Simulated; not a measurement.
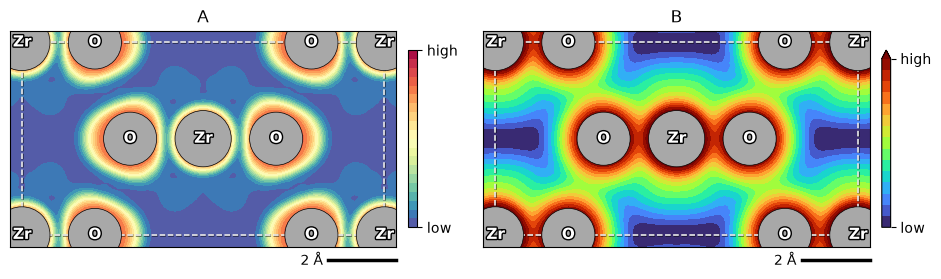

ZrO$_{2}$: 2 fields on the (110) plane of the conventional cell, with unlabelled colour scales. Grey discs cover the atomic cores.

Space group I4₁/amd; started from the anatase prototype, which need not be the ambient phase; computed pressure about 3 GPa in this cell.

Level of theory: DFT, PBE, plane waves, PAW.

Question: Which field does each panel show? The fields are: electron localisation function and valence pseudo-density.

Answer: Panel A: electron localisation function. Panel B: valence pseudo-density. From the grid: Zr–O (2.15 Å): ρ is about 0.59 e/Å³ halfway; the ELF peaks at about 0.80 in the valence shell of O, 0.6 Å from its nucleus, and drops to about 0.20 between the two atoms (no shared electron pair shows on this line).

Time and hardware: the PBE band structure behind this (6 atoms in its input) took 8 s on 2 threads of AMD EPYC 7R13 (Zen 3), with a peak memory of 0.74 GiB. The host was shared with other jobs. The program was a development build.
